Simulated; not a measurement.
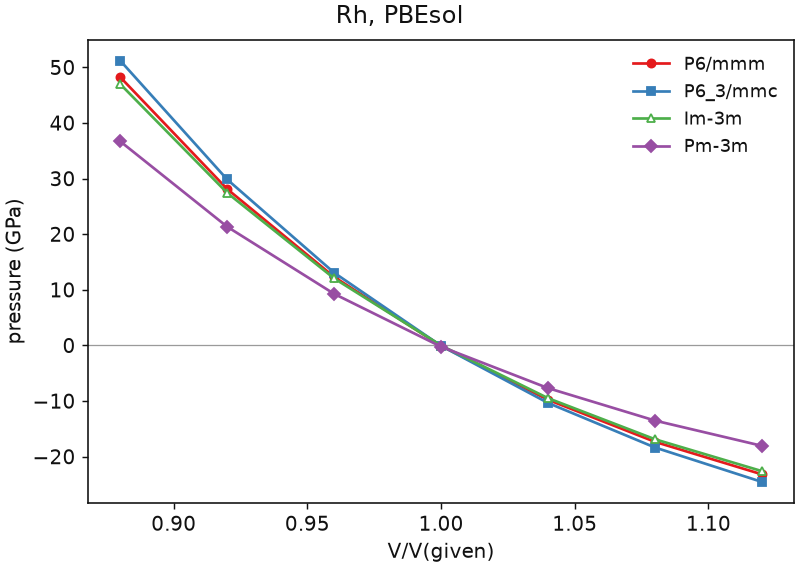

The figure shows the pressure against V/V(given), with one curve for each structure, for Rh.

Method: plane-wave DFT, scalar-relativistic PAW made under PBE with cores redone for the functional, no dispersion; the given relaxed cell is scaled uniformly, energy at zero smearing counts from the unscaled cell, pressure at the given Fermi-Dirac smearing is positive in compression. Level: PBEsol, no spin polarisation.

- wave cutoff: 420 eV
- smearing width: 0.1 eV

Settings that differ: P6/mmm: k mesh 10×10×13; P6_3/mmc: k mesh 15×15×8; Im-3m: k mesh 16×16×16; Pm-3m: k mesh 14×14×14; V(given) differs: P6/mmm 13.89 Å³/atom, P6_3/mmc 13.58 Å³/atom, Im-3m 13.92 Å³/atom, Pm-3m 15.64 Å³/atom.

Order the curves by fitted bulk modulus, smallest first.

Answer. Pm-3m 213, Im-3m 269, P6/mmm 276, P6_3/mmc 293 GPa.

For P6/mmm: read off the course of the pressure.

Answer. It falls from 48.25 GPa at V/V(given) 0.88 to −23.18 GPa at 1.12, and changes sign near 1.00.

The computed values:

P6/mmm:
```tsv
V/V(given)	pressure (GPa)
0.88	48.25
0.92	28.13
0.96	12.33
1.00	-0.07
1.04	-9.77
1.08	-17.33
1.12	-23.18
```

P6_3/mmc:
```tsv
V/V(given)	pressure (GPa)
0.88	51.22
0.92	29.85
0.96	13.08
1.00	-0.07
1.04	-10.34
1.08	-18.35
1.12	-24.54
```

Im-3m:
```tsv
V/V(given)	pressure (GPa)
0.88	47.00
0.92	27.44
0.96	12.06
1.00	-0.01
1.04	-9.48
1.08	-16.87
1.12	-22.60
```

Pm-3m:
```tsv
V/V(given)	pressure (GPa)
0.88	36.70
0.92	21.35
0.96	9.28
1.00	-0.22
1.04	-7.67
1.08	-13.51
1.12	-18.05
```

Run times: 28 timed runs behind this (PBEsol equation of state) took 0.51 to 2.5 s of wall time each (median 1.3 s), on 2 threads of Arm Neoverse V1 or Arm Neoverse V2 (where recorded). Some hosts were shared, and the program was a development build.
